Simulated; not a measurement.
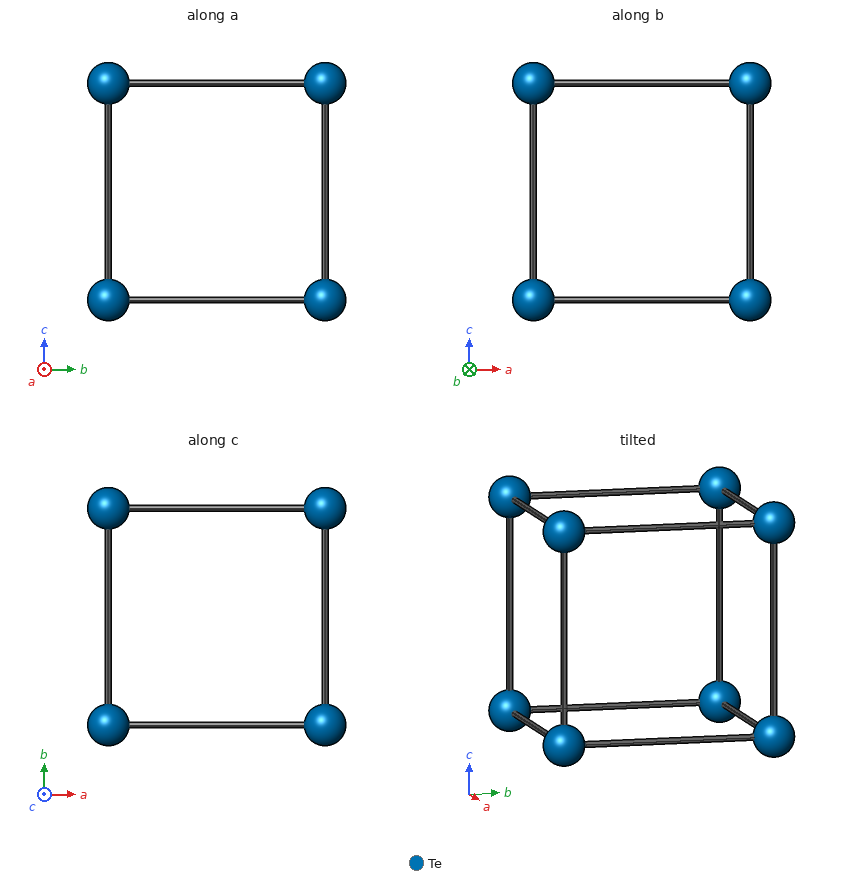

Ball-and-stick drawing of the structure, looking along the a axis, along the b axis, along the c axis and slightly off an axis. The lines enclose the conventional unit cell; boundary atoms appear with their images.

Lattice parameters: a = 3.2722 Å, b = 3.2722 Å, c = 3.2722 Å, α = 90.000°, β = 90.000°, γ = 90.000°.

### Reconstruct the structure as a CIF with its space group and independent sites.

```cif
data_structure
_symmetry_space_group_name_H-M 'P m -3 m'
_symmetry_Int_Tables_number 221
_cell_length_a 3.2722
_cell_length_b 3.2722
_cell_length_c 3.2722
_cell_angle_alpha 90.000
_cell_angle_beta 90.000
_cell_angle_gamma 90.000
_cell_volume 35.04
loop_
_atom_site_label
_atom_site_type_symbol
_atom_site_symmetry_multiplicity
_atom_site_Wyckoff_symbol
_atom_site_fract_x
_atom_site_fract_y
_atom_site_fract_z
_atom_site_occupancy
Te1 Te 1 a 0.0000 0.0000 0.0000 1
```

Source of the structure: a structure type filled with this element by a generator (whether the element takes this form wasn't checked). Earlier steps of the study may have refined or changed the cell and positions. It went into a calculation with the program.

At this level of theory the cell isn't at rest (stretched, at -5 GPa), so its distances can differ from those at equilibrium, the more so the softer the solid.

Cost: the PBEsol equation of state behind this took 1.1 s of wall time on 2 threads of Arm Neoverse V1. Command: `dft run input.yaml --threads 2 --pin off --max-ram 5120MiB --backend cpu --events-out ev --progress --plain --runs-dir out`. The host was shared, so the time is rough. The program was a development build.
